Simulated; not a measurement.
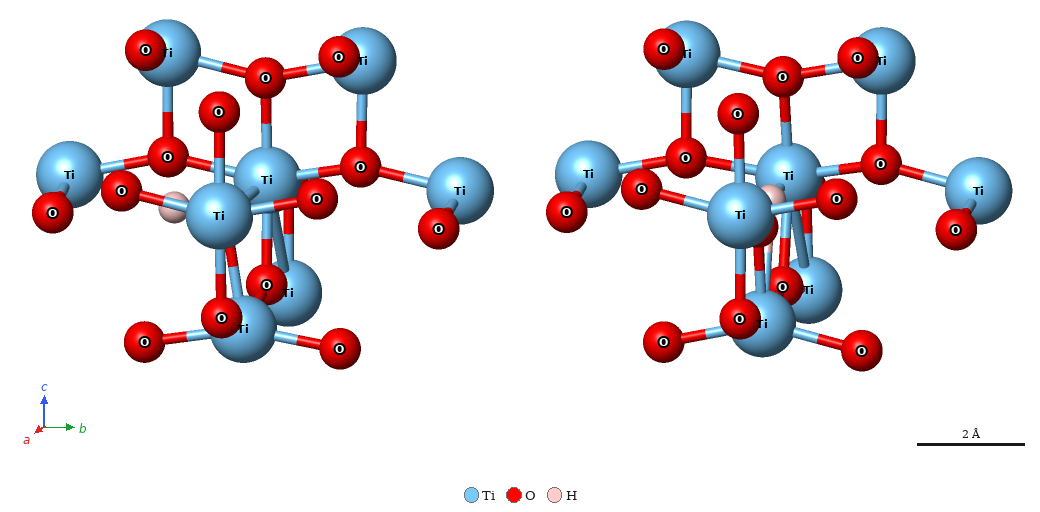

Two geometries of a defect cell of composition Ti36O72H (cell charge −1), drawn at one scale. One is the start of a relaxation, the other its converged end. Style: ball-and-stick. Shown: the atoms within 4.2 Å of the atom that moves most (axes of the cell of the calculation (origin shifted)), slightly off an axis.

Level of theory: DFT, PBEsol, PAW, plane waves. Settings: plane-wave cutoff 420 eV; k-point mesh 1 × 1 × 1; mesh shifted by (0.25, 0.25, 0.25); no spin polarisation; atoms relaxed in a fixed cell; force threshold 0.03 eV/Å; at most 80 steps.

> Which geometry has the lower energy?

The left one is the relaxed one. Over 12 geometry steps the energy falls by 8.027 eV per cell of the calculation. Largest force component: 9.9 eV/Å at the start, 0.015 eV/Å at the end. The H atom moves most: 1.57 Å along [2 −3 0]. By element the largest moves are H 1.57 Å, O 0.51 Å, Ti 0.25 Å. The cell stays as it was. Some distances before and after: H–Ti 1.324 → 2.426 Å, O–Ti 2.672 → 2.066 Å, O–Ti 1.593 → 2.070 Å, H–O 1.351 → 0.989 Å. New near contacts form, among them: O–Ti (2.67 → 2.07 Å). Near contacts open, among them: H–Ti (1.32 → 2.43 Å). Bond angles that change, for instance: Ti–O–Ti 118.0° → 98.2°, O–Ti–O 158.9° → 173.2°, Ti–Ti–O 158.6° → 146.8°.

Limits of the set-up: the cell is charged, on a uniform background, and energies carry no finite-size correction.

Cost: the PBEsol relaxation behind this (109 atoms in its input) took 15 s (wall time) on one NVIDIA GB200 GPU, with 8 threads of Arm Neoverse V2. The command was `dft run in.yaml --threads 8 --pin off --max-ram 118750MiB --runs-dir r --events-out ev --progress --plain --backend cuda --devices 0, --max-vram 170GiB`. The host was shared, and the program was a development build.
